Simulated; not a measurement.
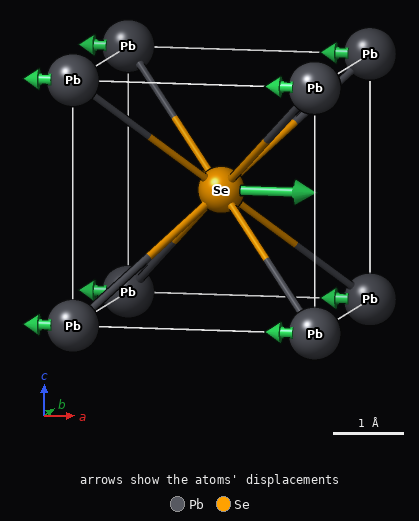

The lowest optical mode of a crystal of PbSe (a generated structure) at a fixed volume, space group Pm-3m (No. 221), at the zone centre. Displacements are drawn as green arrows; their common scale and sign are arbitrary. A ball-and-stick model of the cell of the calculation, seen slightly off an axis.

The calculation used DFT LDA, scalar-relativistic, plane waves, PAW.

Input
```yaml
crystal:
  lattice:
    - [3.5817, 0.0, 0.0]
    - [0.0, 3.5817, 0.0]
    - [0.0, 0.0, 3.5817]
  atoms:
    - { symbol: Pb, position: [0.0, 0.0, 0.0] }
    - { symbol: Se, position: [0.5, 0.5, 0.5] }
basis:
  ecutwfc: 420
kpoints:
  mp_grid: { grid: [12, 12, 12] }
hamiltonian:
  xc: lda
scf:
  occupations: { method: fermi_dirac, width: 0.15 }
output:
  eigenvalues: true
phonons:
  method: dfpt
  eigenvectors: true
```

Command:
```bash
dft run input.yaml --threads 1 --pin off --max-ram 1228MiB --backend cpu --events-out ev --progress --plain --runs-dir out
```

The frequencies depend somewhat on the k-mesh and the smearing.

> Is this crystal at a minimum with respect to the drawn distortion?

Yes: this softest mode has a real frequency, and so have all others here. That speaks for this wave vector alone: the rest of the zone wasn't checked in this run. This is the T₁u mode (triply degenerate; one member of the set is drawn) at 46 cm⁻¹, the only optical level, infrared-active by symmetry. The Se sublattice moves against the Pb sublattice, along a; the kinetic energy is shared as Se 72 %, Pb 28 %. The crystal is a metal, so free carriers screen the infrared response.

Timing: the LDA phonon run behind this took 22 s on one thread of Intel Xeon 6975P-C (Granite Rapids), with a peak memory of 0.83 GiB. The host was shared, so the time is rough. The program was a development build.
